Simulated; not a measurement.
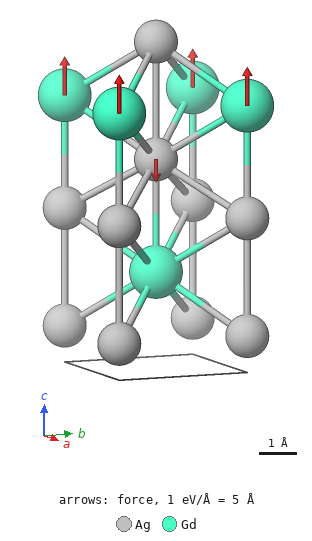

Starting geometry of a slab of composition GdAg2 (cut from the I4/mmm phase) with the computed forces as red arrows. Style: ball-and-stick. Shown: the cell of the calculation, outlined in the plane, without the vacuum, slightly off an axis.

The slab is the (0 0 1) face of GdAg2. 3 atoms are held fixed.

Level of theory: DFT PBE, scalar-relativistic, plane waves, PAW. Settings: plane-wave cutoff 420 eV; k-point mesh 8 × 8 × 1; occupations gaussian; smearing width 0.1 eV; collinear spin; dipole correction; atoms relaxed in a fixed cell; force threshold 0.03 eV/Å; at most 70 steps.

Q: What follows when this structure is relaxed?

A: It isn't relaxed: the largest force vector, on a Gd atom, is 0.21 eV/Å. The final displacements follow the starting forces only in part (cosine between the two patterns 0.73). A Gd atom moves most: 0.065 Å along the normal (+c). By element the largest moves are Gd 0.065 Å, Ag 0.052 Å. The lattice vectors keep their values. Among the contacts that change: Ag–Gd 3.089 → 3.154 Å, Ag–Ag 3.228 → 3.286 Å, Ag–Gd 3.121 → 3.158 Å, Ag–Gd 3.121 → 3.114 Å. After 2 geometry steps the energy has fallen by 7.5 meV per cell of the calculation. The largest force component left free by the constraints goes from 0.21 to 0.019 eV/Å. Cost: 52 s on 4 threads of Intel(R) Xeon(R) Platinum 8488C (Sapphire Rapids) (shared host), peak memory 1.4 GiB.
